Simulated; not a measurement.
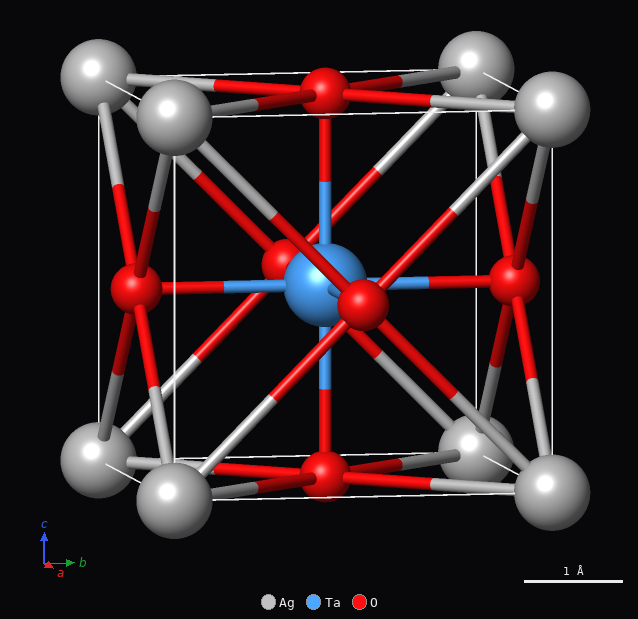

View slightly off an axis, drawn as a ball-and-stick model. Thin lines show the conventional unit cell, with boundary atoms drawn in all their periodic places.

TaAgO3, cubic perovskite, space group Pm-3m (No. 221), a = 3.958 Å, b = 3.958 Å, c = 3.958 Å, α = 90.00°, β = 90.00°, γ = 90.00°. Provenance: a structure type filled with these elements by a generator (whether the compound takes this form wasn't checked). Earlier steps of the study may have refined or changed the cell and positions. A calculation with the program used it as input.

This one geometry was computed with an electronic-structure code (DFT, plane waves, PAW) at three levels of theory: r2SCAN, PBE and HSE06. It was relaxed beforehand with r2SCAN.

Which level gives the highest pressure at this volume, and what does that say about its equilibrium volume?

Highest: PBE (5.8 GPa), which points to the largest equilibrium volume. Lowest, with the smallest volume: r2SCAN (0.0 GPa) and HSE06 (0.0 GPa). Levels within 0.5 GPa of each other can't be told apart.

How does the band gap change with the level of theory?

PBE: a gap of 1.77 eV, indirect; r2SCAN: a gap of 2.38 eV, indirect; HSE06: a gap of 3.45 eV, indirect.

Collect the results in a table.

| level | cutoff (eV) | k-mesh of the run's cell | gap (eV) | pressure (GPa) |
| --- | --- | --- | --- | --- |
| r2SCAN | 500 | 6×6×6 | 2.38 | 0.0 |
| PBE | 420 | 6×6×6 | 1.77 | 5.8 |
| HSE06 | 420 | 4×4×4 | 3.45 | 0.0 |

Gaps are taken on the k-mesh, the band path or extra points of each run.

Wall-clock times with 5 atoms in the input: PBE single point, 1.5 s; r2SCAN single point, 3.3 s; HSE06 single point, 40 s. They ran on 2 threads (processor not recorded). Launch command: `dft run input.yaml --threads 2 --pin off --max-ram 2211MiB --backend cpu --events-out ev --progress --plain --runs-dir out`. This isn't a like-for-like benchmark. The program was a development build.
